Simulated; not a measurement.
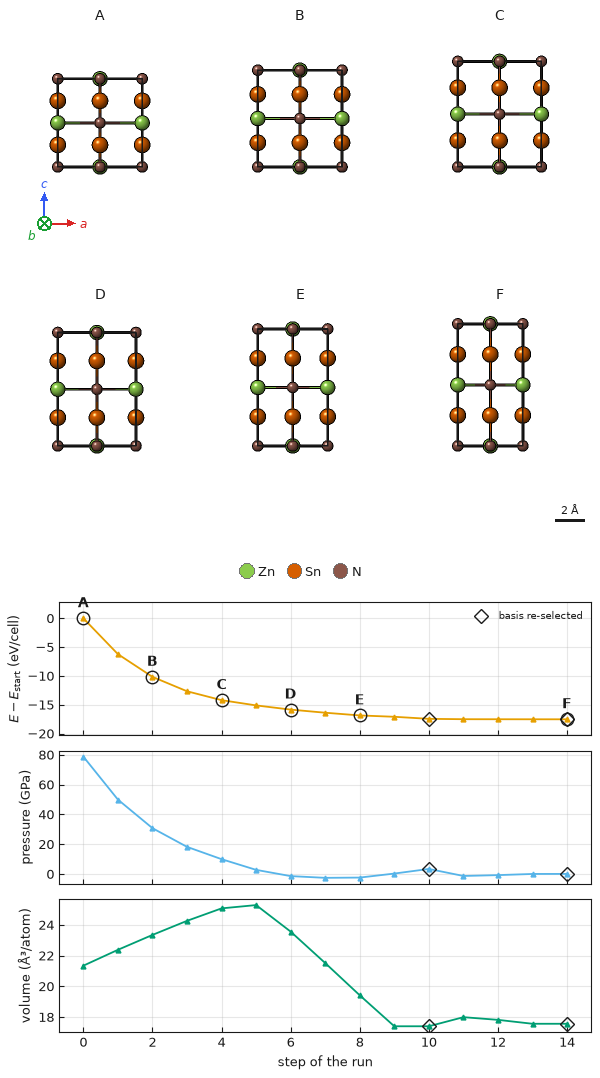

Frames of a relaxation of a crystal of ZnSn₂N₂ (a generated structure, set up in I4/mmm) (coarse preliminary run), marked on the history of the run. A ball-and-stick model of the conventional cell (2 times the calculation's cell), seen along the b axis. Lengths and directions refer to the drawn axes.

All numbers below come from DFT PBE, scalar-relativistic, plane waves, PAW.

Input file:
```yaml
crystal:
  lattice:
    - [-2.9449501, 2.9449501, 3.07660408]
    - [2.9449501, -2.9449501, 3.07660408]
    - [2.9449501, 2.9449501, -3.07660408]
  atoms:
    - { symbol: Zn, position: [0.5, 0.5, 0.0] }
    - { symbol: Sn, position: [0.75, 0.25, 0.5] }
    - { symbol: Sn, position: [0.25, 0.75, 0.5] }
    - { symbol: "N", position: [0.5, 0.0, 0.5] }
    - { symbol: "N", position: [0.0, 0.5, 0.5] }
basis:
  ecutwfc: 420
kpoints:
  mp_grid: { grid: [4, 4, 4] }
hamiltonian:
  xc: pbe
scf:
  occupations: { method: gaussian, width: 0.1 }
  lower_state_search: "off"
output:
  forces: true
  stress: true
  eigenvalues: true
relax:
  adjacent_minimum: "off"
  f_tol: 0.04
  max_steps: 70
  cell: { stress_tol: 0.4 }
```

Run as
```bash
dft run input.yaml --threads 1 --pin off --max-ram 2560MiB --backend cpu --events-out ev --progress --plain --runs-dir out
```

Question: Describe the path.

Answer: No atom moves by more than 0.005 Å relative to the cell. The volume changes by −17.7 %, with a = b 5.890 → 4.540 Å (−22.9 %), c 6.153 → 8.522 Å (+38.5 %). Some distances before and after: Zn1–N4 2.945 → 2.270 Å, Sn2–N4 1.538 → 2.131 Å. The space group stays I4/mmm (No. 139). The energy falls by 17.518 eV per cell of the calculation in 12 accepted moves (14 points after the start). All forces vanish by symmetry, so only the cell relaxes. The pressure goes from 78.77 to 0.11 GPa. At 2 points the geometry stayed and the basis and grid were re-selected for the new cell (energy shift of 0.358 eV per cell of the calculation at most each time). Energy changes below include the shifts from bases selected anew. From step 0 to 2: volume +9.4 %, energy −10.156 eV per cell of the calculation. From step 2 to 4: volume +7.4 %, energy −4.042 eV per cell of the calculation. From step 4 to 6: volume −6.0 %, energy −1.640 eV per cell of the calculation. From step 6 to 8: volume −17.6 %, energy −1.010 eV per cell of the calculation. From step 8 to 14: volume −9.5 %, energy −0.671 eV per cell of the calculation.

| step | E − E(0), meV/atom | pressure, GPa | volume, Å³/atom | note |
| --- | --- | --- | --- | --- |
| 0 | 0.00 | 78.77 | 21.346 |  |
| 1 | -1242.73 | 49.97 | 22.380 |  |
| 2 | -2031.20 | 30.80 | 23.349 |  |
| 3 | -2530.88 | 18.26 | 24.266 |  |
| 4 | -2839.52 | 10.00 | 25.077 |  |
| 5 | -3021.67 | 2.82 | 25.291 |  |
| 6 | -3167.45 | -1.37 | 23.564 |  |
| 7 | -3275.47 | -2.52 | 21.518 |  |
| 8 | -3369.37 | -2.35 | 19.419 |  |
| 9 | -3416.23 | 0.34 | 17.403 |  |
| 10 | -3487.76 | 3.44 | 17.403 | same geometry, new basis |
| 11 | -3500.38 | -1.27 | 17.995 |  |
| 12 | -3501.92 | -0.71 | 17.820 |  |
| 13 | -3503.06 | 0.08 | 17.566 |  |
| 14 | -3503.58 | 0.11 | 17.566 | same geometry, new basis |

Timing: the PBE cell relaxation behind this (5 atoms in its input) took 58 s of wall time on one thread of Arm Neoverse V1, with a peak memory of 0.39 GiB. The host was shared, so the time is rough. The program was a development build.
